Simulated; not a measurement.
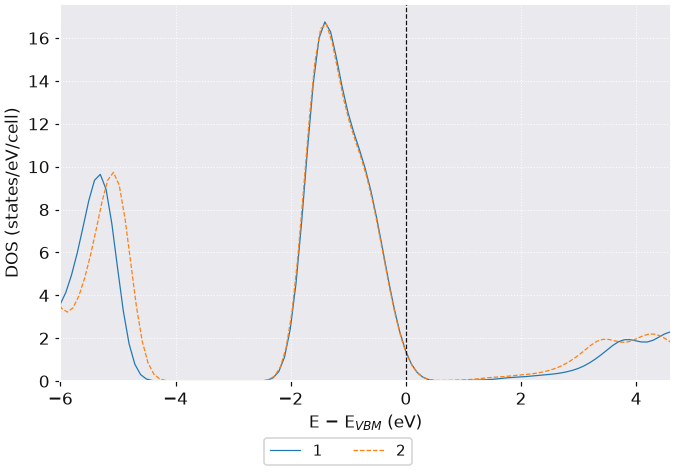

Total densities of states of wurtzite CuCl, space group P6_3mc (No. 186), 4 atoms in the cell, relaxed with r2SCAN, then under +1.5 % uniaxial z strain (a = 3.763 Å, c = 6.363 Å (hexagonal axes)), by two methods on the same cell. The DOS curves are built from the levels of the k mesh with Gaussians 0.55 eV wide, which also blur the band edges; ripples of that width can come from the mesh. Each is counted from its own valence-band top.

> Which curve is which? The methods: r2SCAN, PBE.

1 is r2SCAN; 2 is PBE. r2SCAN gives a gap of 0.98 eV and PBE gives a gap of 0.61 eV.

Settings. r2SCAN: built-in PAW set, no spin polarisation, no spin-orbit coupling, 12×12×4 k mesh, 500 eV cutoff, fixed occupations. PBE: built-in PAW set, no spin polarisation, no spin-orbit coupling, 12×12×4 k mesh, 420 eV cutoff, Fermi-Dirac smearing of 0.02 eV.

Gaps are the smallest over all k points computed. LDA, GGA and most meta-GGA functionals understate gaps. The usual form of CuCl is zincblende. r2SCAN: the PAW data sets were made with another functional.

Wall times with 4 atoms in the input: PBE single point, 7.1 s; r2SCAN single point, 13 s. They ran on 4 threads of Intel Xeon at 2.5 GHz (Skylake/Cascade Lake). The times give a sense of scale, and aren't a controlled comparison. The hosts were shared, so the times are rough. The program was a development build.
